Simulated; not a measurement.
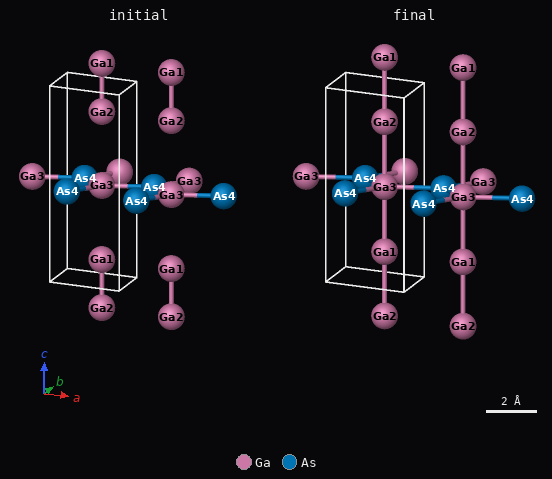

The structure of crystalline Ga$_{3}$As (a generated structure, set up in P-6m2) (coarse preliminary run) before (left) and after (right) a relaxation, at one scale.

The picture is a ball-and-stick view of the cell of the calculation, repeated 2 × 1 × 1 with one cell outlined, seen slightly off an axis.

Method: DFT PBE, scalar-relativistic, plane waves, PAW. (plane-wave cutoff 420 eV; k-point mesh 6 × 6 × 2; occupations gaussian; smearing width 0.1 eV; no spin polarisation; cell and atoms relaxed; force threshold 0.04 eV/Å; at most 70 steps)

**What changed between the two?**

The largest moves relative to the cell, 0.34 Å, are those of Ga1 and Ga2. Ga2 goes along −c. As stays in place. The drawn cell changes as follows: a = b 3.698 → 4.175 Å (+12.9 %), c 7.946 → 7.871 Å (−0.9 %); the volume changes by +26.2 %. Some distances before and after: Ga1–Ga2 1.952 → 2.605 Å, Ga1–Ga3 2.997 → 2.633 Å, Ga3–As4 2.135 → 2.410 Å. The space group stays P-6m2 (No. 187). The energy falls by 2.840 eV per cell of the calculation in 6 accepted moves (8 points after the start). The largest force component goes from 8.5 to 0.012 eV/Å. The pressure goes from 20.91 to 0.02 GPa. The SCF was repeated twice at an unchanged geometry on a basis and grid sized afresh for the cell, which shifted the energy by 21.9 meV per cell of the calculation at most.

Limits of the set-up: the k-point mesh may be coarse for a cell with partly filled bands.

Run time: the PBE cell relaxation behind this (4 atoms in its input) needed 61 s of wall time on one thread of Intel Xeon Platinum 8259CL (Skylake/Cascade Lake), with a peak memory of 0.43 GiB. Command: `dft run input.yaml --threads 1 --pin off --max-ram 2560MiB --backend cpu --events-out ev --progress --plain --runs-dir out`. The host was shared, and the program was a development build.
